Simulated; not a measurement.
**Wannier-function calculation of PtTe2**

- system: PtTe2 (P-3m1, 3 atoms in the cell)
- method: maximally localised Wannier functions of PBE bands, plane waves, PAW, no spin polarisation

The structure was built on a prototype by a generator. The geometry comes from this level: r2scan-rvv10. It belongs to a series of runs on one base structure; here: metal d. Figures and captions count atoms from 1; the log counts them from 0 in places.

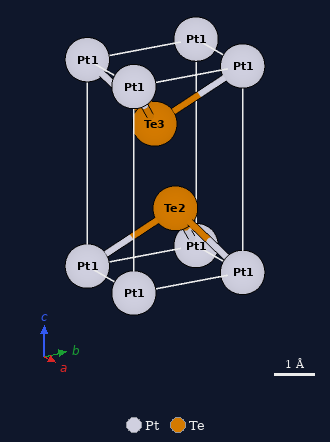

The structure as given in the input (ball-and-stick view of the cell of the calculation, seen slightly off an axis; atoms are numbered from 1 in the order of the input). Near neighbours in the crystal (not all of them lie inside the picture): Pt has 6 Te at 2.70 Å; Te has 3 Pt at 2.70 Å.

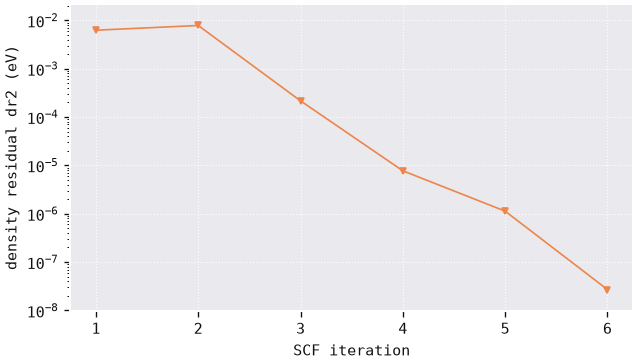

Convergence of the self-consistent field: density residual dr2 against the SCF iteration. The residual falls almost steadily, with no more than small rises.

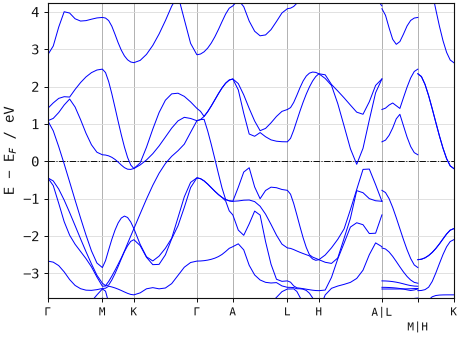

Band structure along Γ–M–K–Γ–A–L–H–A|L–M|H–K, with energies from the Fermi level. Bands cross the Fermi level: a metal at this level of theory.

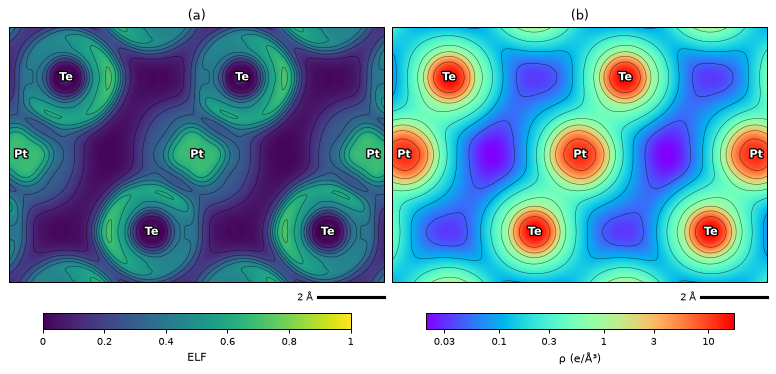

(a) electron localisation function; (b) valence charge density (pseudo) on the (110) plane of the conventional cell. The section cuts through Pt and Te sites. Te–Pt (2.70 Å): the density is about 0.48 e/Å³ at the midpoint; the ELF is about 0.50 at the midpoint. Away from the nuclei the density in this plane falls to 0.02 e/Å³ at its lowest. The strong features right at Pt lie inside the PAW spheres (semicore, d or f shells) and say nothing about bonding. The plotted fields are those of the smooth pseudo-waves, so they aren't physical inside the PAW spheres.

These pictures come from the run below.

Input
```yaml
crystal:
  lattice:
    - [4.0381770501, 0.0, 0.0]
    - [-2.019088525, 3.4971639103, 0.0]
    - [0.0, 0.0, 5.310961571]
  atoms:
    - { symbol: Pt, position: [0.0, 0.0, 0.0] }
    - { symbol: Te, position: [0.3333333333, 0.6666666667, 0.2568463257] }
    - { symbol: Te, position: [0.6666666667, 0.3333333333, 0.7431536743] }
kpoints:
  mp_grid: { grid: [6, 6, 4] }
  band_path:
    path:
      - [[0.0, 0.0, 0.0], [0.5, -7.690841913363e-18, -6.158619431888e-36], [0.3333333333333, 0.3333333333333, -6.539716128602e-35], [0.0, 0.0, 0.0], [-1.436956283859e-52, 4.72552278632e-52, 0.5], [0.5, -7.690841913363e-18, 0.5], [0.3333333333333, 0.3333333333333, 0.5], [-1.436956283859e-52, 4.72552278632e-52, 0.5]]
      - [[0.5, -7.690841913363e-18, 0.5], [0.5, -7.690841913363e-18, -6.158619431888e-36]]
      - [[0.3333333333333, 0.3333333333333, 0.5], [0.3333333333333, 0.3333333333333, -6.539716128602e-35]]
    npoints: 10
hamiltonian:
  xc: pbe
scf:
  occupations: { method: fermi_dirac, width: 0.02 }
  n_extra_bands: 6
output:
  forces: false
  stress: false
  eigenvalues: true
  wannier:
    kmesh: [6, 6, 4]
    projections: [{ species: Pt, l: d, shell: 5 }]
    minimise: true
    write_hr: true
    conv_tol: 1.0e-08
    max_iter: 3000
  write_density: true
  write_potential: true
  elf: true
  volumetric_format: npy
```

File wannier.win
```
! dft wannier90 interface
! projections by site (counted from 0) and shell: 0 5D
! states of the run's bands (counted from 1): combinations of 17-25
! their least projectability: 0.5155
num_bands = 5
num_wann  = 5
num_iter  = 2000
conv_tol = 1e-8
conv_window = 5
guiding_centres = true
write_hr = true

begin unit_cell_cart
Ang
        4.038177050061949  -2.8867366381529504e-11                      0.0
      -2.0190885250059742       3.4971639103473864                      0.0
                      0.0                      0.0              5.310961571
end unit_cell_cart

begin atoms_frac
Pt                       0.0                      0.0                      0.0
Te        0.3333333333333333       0.6666666666666666             0.2568463257
Te        0.6666666666666666       0.3333333333333333             0.7431536743
end atoms_frac

mp_grid = 6 6 4
```

Launch command:
```bash
dft run input.yaml --threads 4 --pin off --max-ram 3686MiB --backend cpu --events-out ev --progress --plain --runs-dir out
```

The program's output
```
scf.n_extra_bands = 6 over 25 filled bands (N_el = 50.0): the run solves 31 bands
Engine: dft, x86_64-unknown-linux-gnu
Pseudopotentials: kind: paw
Pseudopotential: Pt, paw, valence charge 18, recommended cutoff 420 eV (normal), Pt.paw
Pseudopotential: Te, paw, valence charge 16, recommended cutoff 420 eV (normal), Te.paw
Functional definition: PBE
  parameter kappa = 0.804
  parameter beta = 0.06672455060314922
  exchange = pbe_x(kappa = kappa, mu = beta*pi^2/3)
  correlation = pbe_c(beta = beta)
Crystal: 3 atoms, lattice volume = 75.002 Å³
Basis set: ecut = 420 eV, 1433 PW (Γ)
Bands: 31, of which v1, the nominal top of the filled ones, is band 25 counted from 1 (24 counted from 0)
Symmetry: 12 space group operations
Space group: P-3m1 (ITA 164), of the structure as read, at distance tolerance 4.2e-5 Å
k-points: 24 of 144
Non-local potential: Pt, projectors of the file, l = 0: 3, l = 1: 2, l = 2: 2, l = 3: 1
Non-local potential: Te, projectors of the file, l = 0: 2, l = 1: 2, l = 2: 2, l = 3: 2
PAW form: soft (Blöchl's): semilocal exchange-correlation on the pseudo side does not see the compensation charge
PAW one-centre angular grid: Pt, 590 points (default); XC on 64 Gauss nodes
PAW one-centre angular grid: Te, 590 points (default); XC on 64 Gauss nodes
Initial density: superposition of atomic densities (neutral atoms: chi_scale 0, normalization atom), corrected by the library's trained network
Initial wavefunctions: pseudopotential atomic-orbital guess
Functional: x = pbe(κ = 0.804, μ = 0.2195149727645171), c = pbe(β = 0.06672455060314922)
SCF iter   1: F=—  HF=-26484.079041 eV  |F-HF|=—  |Δ(HF+E_count)|=         —  Δρ=2.99e-3  dr2=6.24e-3  ethr=1.77e-3  ⟨swp⟩=7.1  Hψ=3362  notcnv=0
preconditioner: auto → LDOS  [insulator: Δε(μ)=0.086 eV  Ē_g=9.515 eV  σ=0.020 eV  W_gap=0.78  n_scr=22 (ndim 8)  ℏωp=20.1 eV  f_vac=0.015  D(μ)=0.78/eV (n_scr^D=2)  ε∞_Penn≈5.5  β→1.0]
SCF iter   2: F=—  HF=-26484.080582 eV  |F-HF|=—  |Δ(HF+E_count)|=   1.54e-3  Δρ=2.73e-3  dr2=7.82e-3  ethr=1.25e-5  ⟨swp⟩=3.0  Hψ=1692  notcnv=0  defer=35
SCF iter   3: F=—  HF=-26484.078729 eV  |F-HF|=—  |Δ(HF+E_count)|=   1.85e-3  Δρ=4.96e-4  dr2=2.16e-4  ethr=1.25e-5  ⟨swp⟩=2.3  Hψ=1400  notcnv=0  defer=35
SCF iter   4: F=—  HF=-26484.078680 eV  |F-HF|=—  |Δ(HF+E_count)|=   4.88e-5  Δρ=7.76e-5  dr2=7.72e-6  ethr=4.32e-7  ⟨swp⟩=2.0  Hψ=1175  notcnv=0  defer=35
SCF iter   5: F=—  HF=-26484.078677 eV  |F-HF|=—  |Δ(HF+E_count)|=   2.60e-6  Δρ=2.81e-5  dr2=1.13e-6  ethr=1.54e-8  ⟨swp⟩=2.0  Hψ=1213  notcnv=0  defer=35
SCF iter   6: F=-26484.078677 eV  HF=-26484.078677 eV  |F-HF|=3.67e-9  |Δ(HF+E_count)|=   1.76e-7  Δρ=5.03e-6  dr2=2.70e-8  ethr=2.00e-10  ⟨swp⟩=6.0  Hψ=2628  notcnv=0
SCF 1 converged in 6 iterations: F = -26484.078677 eV  dr2 = 2.70e-8
  greatest PAW one-centre occupation: 1.000 electrons in one spin orbital (limit 2), on the Pt atom at site 0 (counted from 0), in its partial waves of l = 0
NSCF: frozen V_eff on 93 k-points
NSCF: frozen V_eff on 27 k-points
the Wannier pass solved 27 of the 144 points of its mesh, and has the states at the others by symmetry: states obtained by the crystal's operations at points that were solved too leave a residual of 3.01e-13 eV (read by the count's bands and the next), within 1.11e-5 eV
SCF converged after 6 iterations
Free energy (F): -26484.078677 eV
Harris-Foulkes:  -26484.078677 eV  (|F-HF|=3.67e-9)
Internal energy: -26484.077592 eV  (E = F + TS)
E sigma→0 (E₀):  -26484.078135 eV
Entropy (-TS):   -0.001085 eV (-0.362 meV/atom)
Fermi energy:    13.364190 eV
--- Per-component energies (eV) ---
  E_band       = -716.460845
  E_kinetic    = 1000.926426
  E_local      = -4583.155147  (includes V_loc(G=0)·N_el)
  E_nonlocal   = -421.507952
  E_hartree    = 2424.798751
  E_xc         = -511.636842
  E_vxc        = -512.884267  (∫ρ·V_xc dr)
  E_paw        = -18779.237159  (= ΣΔE_a)
  E_vpaw       = -1049.445266  (= ΣTr[D̂ρ^β])
  E_aug_tail   = -0.000131  (compensation charges beyond the density's cutoff)
  E_ewald      = -5614.265538
  E_smearing   = -0.001085  (= −TS)
  E_closure    = 0.000000  (closes the sum)
  Σ components = -26484.078677   (vs F -26484.078677, Δ=0.00e0)
--- Band table (eV; the first three rows and the last of 24) ---
  k-point 0: bands = ["-85.7482", "-40.0033", "-40.0033", "-39.9267", "-24.1542", "-24.1542", "-24.1439", "-24.1410", "-24.1375", "-24.1375", "-24.1368", "-24.1368", "-24.1325", "-24.1325", "-0.5137", "2.6941", "6.7282", "7.7421", "7.7421", "9.6420", "9.6420", "10.6897", "12.9190", "12.9190", "14.4484", "14.4484", "14.7790", "16.2144", "17.5887", "19.3630", "19.3630"]
  k-point 1: bands = ["-85.7482", "-40.0033", "-40.0033", "-39.9267", "-24.1520", "-24.1520", "-24.1437", "-24.1412", "-24.1403", "-24.1403", "-24.1368", "-24.1368", "-24.1319", "-24.1319", "-0.2462", "1.9422", "7.7179", "7.7809", "7.7809", "9.6270", "9.6270", "10.7682", "12.5595", "12.5595", "13.4243", "15.0083", "15.0083", "16.6965", "18.4957", "19.0110", "19.0110"]
  k-point 2: bands = ["-85.7482", "-40.0033", "-40.0033", "-39.9267", "-24.1482", "-24.1482", "-24.1441", "-24.1441", "-24.1435", "-24.1413", "-24.1375", "-24.1375", "-24.1313", "-24.1313", "0.2646", "1.0708", "7.8210", "7.8210", "8.8005", "9.6140", "9.6140", "11.0757", "11.9267", "12.2911", "12.2911", "15.5671", "15.5671", "17.5234", "18.5406", "18.5406", "19.1941"]
  k-point 23: bands = ["-85.7482", "-40.0055", "-40.0055", "-39.9264", "-24.1491", "-24.1491", "-24.1464", "-24.1429", "-24.1365", "-24.1365", "-24.1358", "-24.1340", "-24.1340", "-24.1336", "1.7369", "1.7369", "7.4460", "7.4460", "7.5053", "9.3596", "9.3596", "9.3705", "9.8979", "10.7273", "10.7273", "15.7059", "15.7059", "19.1043", "19.9358", "19.9358", "20.4405"]
Wannier search: line search 1 of at most 3000: gauge-dependent spread (as the search counts it) 0.7698804 Å², largest recent change 5.4e-2 Å² and fall left 1.1e-4 Å² against conv_tol 1.0e-8 Å², 0 stops escaped
```

File rho_z.tsv
```
# z_ang	rho[e/angstrom^3]
# format = dft-planar-average/11
# lattice	4.038177050	-0.000000000	0.000000000
# lattice	-2.019088525	3.497163910	0.000000000
# lattice	0.000000000	0.000000000	5.310961571
# sites	3
# site	78	0.000000000	0.000000000	0.000000000
# site	52	0.000000000	2.331442607	1.364100965
# site	52	2.019088525	1.165721303	3.946860606
0.000000	1.210309e0
0.147527	1.153347e0
0.295053	1.005738e0
0.442580	8.171564e-1
0.590107	6.472314e-1
0.737634	5.724655e-1
0.885160	6.431425e-1
1.032687	8.225056e-1
1.180214	1.009555e0
1.327740	1.101697e0
1.475267	1.042074e0
1.622794	8.480719e-1
1.770321	5.976133e-1
1.917847	3.800393e-1
2.065374	2.446924e-1
2.212901	1.793813e-1
2.360427	1.453144e-1
2.507954	1.251536e-1
2.655481	1.186056e-1
2.803007	1.251536e-1
2.950534	1.453144e-1
3.098061	1.793813e-1
3.245588	2.446924e-1
3.393114	3.800393e-1
3.540641	5.976133e-1
3.688168	8.480719e-1
3.835694	1.042074e0
3.983221	1.101697e0
4.130748	1.009555e0
4.278275	8.225056e-1
4.425801	6.431425e-1
4.573328	5.724655e-1
4.720855	6.472314e-1
4.868381	8.171564e-1
5.015908	1.005738e0
5.163435	1.153347e0
```

File v_z.tsv
```
# z_ang	v_es[eV]	v_tot[eV]
# format = dft-planar-average/11
# xc	pbe
# density_cutoff_ev	1680
# datasets	Pt=:simpson_from_first_knot:soft	Te=:simpson_from_first_knot:soft
# lattice	4.038177050	-0.000000000	0.000000000
# lattice	-2.019088525	3.497163910	0.000000000
# lattice	0.000000000	0.000000000	5.310961571
# sites	3
# site	78	0.000000000	0.000000000	0.000000000
# site	52	0.000000000	2.331442607	1.364100965
# site	52	2.019088525	1.165721303	3.946860606
0.000000	1.811172e0	-1.108396e1
0.147527	2.067416e0	-1.076135e1
0.295053	2.692606e0	-9.936091e0
0.442580	3.466014e0	-8.875417e0
0.590107	4.627109e0	-7.394888e0
0.737634	6.427071e0	-5.352171e0
0.885160	8.618474e0	-3.016288e0
1.032687	1.073958e1	-7.750835e-1
1.180214	1.248399e1	1.114606e0
1.327740	1.349037e1	2.337201e0
1.475267	1.348077e1	2.631413e0
1.622794	1.266985e1	2.229198e0
1.770321	1.166154e1	1.736702e0
1.917847	1.109750e1	1.765817e0
2.065374	1.135001e1	2.596866e0
2.212901	1.238733e1	4.112512e0
2.360427	1.369904e1	5.781862e0
2.507954	1.458029e1	6.885941e0
2.655481	1.482887e1	7.205139e0
2.803007	1.458029e1	6.885941e0
2.950534	1.369904e1	5.781862e0
3.098061	1.238733e1	4.112512e0
3.245588	1.135001e1	2.596866e0
3.393114	1.109750e1	1.765817e0
3.540641	1.166154e1	1.736702e0
3.688168	1.266985e1	2.229198e0
3.835694	1.348077e1	2.631413e0
3.983221	1.349037e1	2.337201e0
4.130748	1.248399e1	1.114606e0
4.278275	1.073958e1	-7.750835e-1
4.425801	8.618474e0	-3.016288e0
4.573328	6.427071e0	-5.352171e0
4.720855	4.627109e0	-7.394888e0
4.868381	3.466014e0	-8.875417e0
5.015908	2.692606e0	-9.936091e0
5.163435	2.067416e0	-1.076135e1
```

File wannier.spreads.toml
```
omega_i_ang2 = 17.549003417785684
omega_d_ang2 = 0.000000000003802415355921435
omega_od_ang2 = 0.7500915579280386
omega_total_ang2 = 18.299094975717527
least_projectability = 0.5154708637731976
b_vectors_match_mmn = true
n_iter = 51
converged = true
rejected_fitted_steps = 1

[[wannier]]
r = [0.00000000005394105321133857, 0.000000000009861478057104403, 0.000000000023016620154879222]
spread = 3.002217571322235

[[wannier]]
r = [-0.0000000001244091038029651, 0.00000000018317410680062057, -0.000000000040890102003921406]
spread = 3.0040527508331265

[[wannier]]
r = [-0.00000000006808409868118657, 0.0000000001822314084410503, -0.0000000000027346884413635706]
spread = 3.004106301841429

[[wannier]]
r = [0.000000000012098899513579157, 0.00000000003738042107077237, -0.00000000007943333731563302]
spread = 4.640679133945538

[[wannier]]
r = [0.000000000009513284146705611, 0.000000000015480613351856812, -0.00000000000044168703903839016]
spread = 4.648039217775526

[[curvature_check]]
after_line_search = 18
omega_tilde_before_ang2 = 0.7501502554605269
krylov_steps = 40
lowest_ritz_value_ang2 = -0.0016839246339675632
residual_ang2 = 4.733244165296896e-16
settled = true
first_negative_step = 8
curvature_along_ang2 = -0.0016843709705235532
angle_rad = 0.17735841140904343
omega_tilde_after_ang2 = 0.7501161314415015
outcome = "escaped"

[[curvature_check]]
after_line_search = 51
omega_tilde_before_ang2 = 0.750091557931841
krylov_steps = 37
lowest_ritz_value_ang2 = 0.00048025813794683956
residual_ang2 = 4.961483665753025e-12
settled = true
outcome = "no-negative-curvature"
```

Key numbers

- outcome: converged
- space group (tolerance 0.01 Å): P-3m1 (164)
- electrons treated: 50
- free energy: −26484.0787 eV
- total spread of the Wannier functions: 18.299 Å²
- Fermi energy: 13.364 eV
- band gap: none (metallic)
- hardware: 4 threads of Intel Xeon (Granite Rapids), 64 GiB of memory available, shared host
- wall time: 1.8 s (CPU time 6 s)
- peak memory: 0.56 GiB

Notes

Spin–orbit coupling is left out, which matters for Pt.
